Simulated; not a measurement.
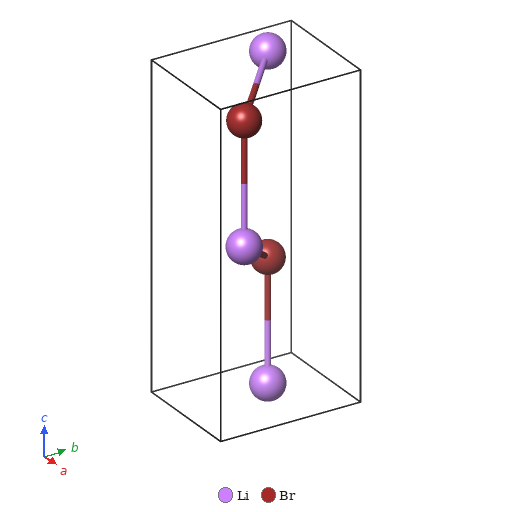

System: LiBr, space group P6_3mc (No. 186) (cell built by us, not taken from a database). The picture shows the cell.

Structure:
```yaml
crystal:
  lattice:
    - [4.15775, 0.00000, 0.00000]
    - [-2.07887, 3.60072, 0.00000]
    - [0.00000, 0.00000, 6.68667]
  atoms:
    - { symbol: Li, position: [0.33333, 0.66667, 0.99773] }
    - { symbol: Li, position: [0.66667, 0.33333, 0.49773] }
    - { symbol: Br, position: [0.33333, 0.66667, 0.37727] }
    - { symbol: Br, position: [0.66667, 0.33333, 0.87727] }
```

Calculation: Born effective charges by linear response at the zone centre, in units of the proton charge, Cartesian axes of the given cell; DFT, r2SCAN, plane waves, PAW. Level: r2SCAN, no spin polarisation.

```
            setting   value
periodic directions       3
         potentials     PAW
        wave cutoff  500 eV
             k mesh   6×6×4
```

What does the calculation give for the mean Born effective charge of each atom? The cases: Li 1; Li 2; Br 1; Br 2.

All are equal in size, 1.03 e, and the charges add up to 0.00 e. The diagonal components of each atom differ by at most 0.02 e.

| atom | mean Born effective charge (e) | Born charge xx (e) | Born charge zz (e) |
| --- | --- | --- | --- |
| Li 1 | 1.03 | 1.021 | 1.043 |
| Li 2 | 1.03 | 1.021 | 1.043 |
| Br 1 | −1.03 | −1.021 | −1.043 |
| Br 2 | −1.03 | −1.021 | −1.043 |

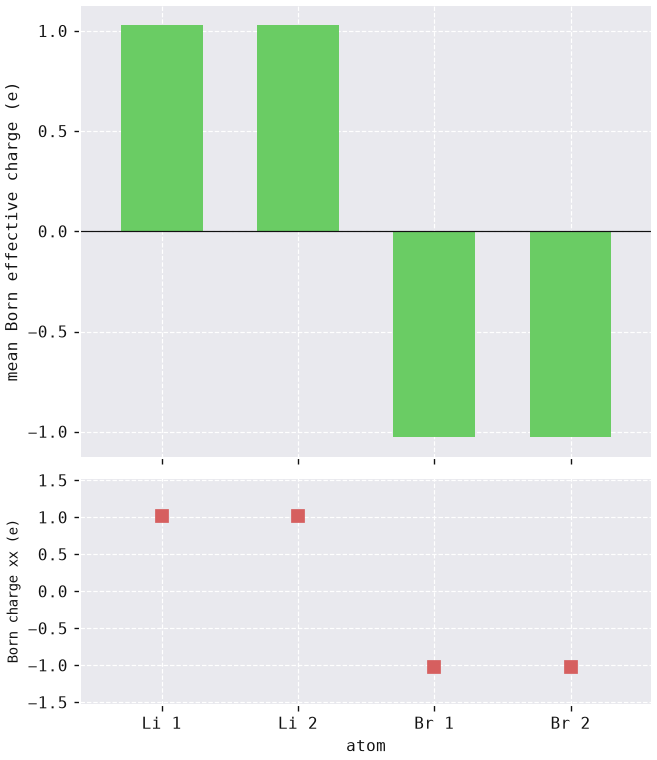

Run time: the run behind this (4 atoms in its input) took 60 s (wall time) on 2 threads of Arm Neoverse V2, with a peak memory of 1.2 GiB. The command was `dft run input.yaml --threads 2 --pin off --max-ram 2211MiB --backend cpu --events-out ev --progress --plain --runs-dir out`. The host was shared, and the program was a development build.
